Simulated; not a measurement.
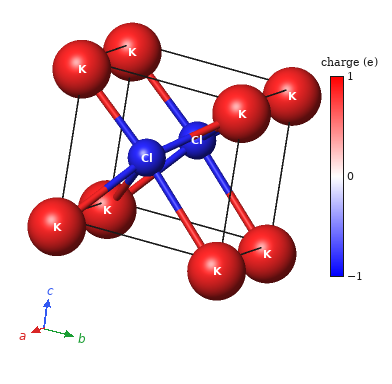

Crystal structure, ball-and-stick style, seen slightly off an axis. The lines enclose the cell (the run's own, in a reduced setting); boundary atoms appear with their images. The atoms of this KCl cell are coloured by their Bader charge.

Computational set-up: DFT, PAW plane waves, r2SCAN, plane waves up to 500 eV, k-points about 0.35 Å⁻¹ apart, Fermi-Dirac smearing of 0.063 eV, no spin polarisation.

Q: What do the colours say about charge transfer?

A: Most positive: K; most negative: Cl. Charges: about K +0.8 e; Cl -0.8 e.

About the cell: it is a generated cell, made by putting these elements into a known structure type (the compound may or may not exist in this form), with the atoms shaken, and it is unrelaxed. A calculation with the program used it as input.

At this level of theory the cell isn't at rest (forces up to 0.7 eV/Å), so its distances can differ from those at equilibrium, the more so the softer the solid.

Run time: the run behind this (2 atoms in its input) took 23 s (wall time) on one thread (processor not recorded). The program was a development build.
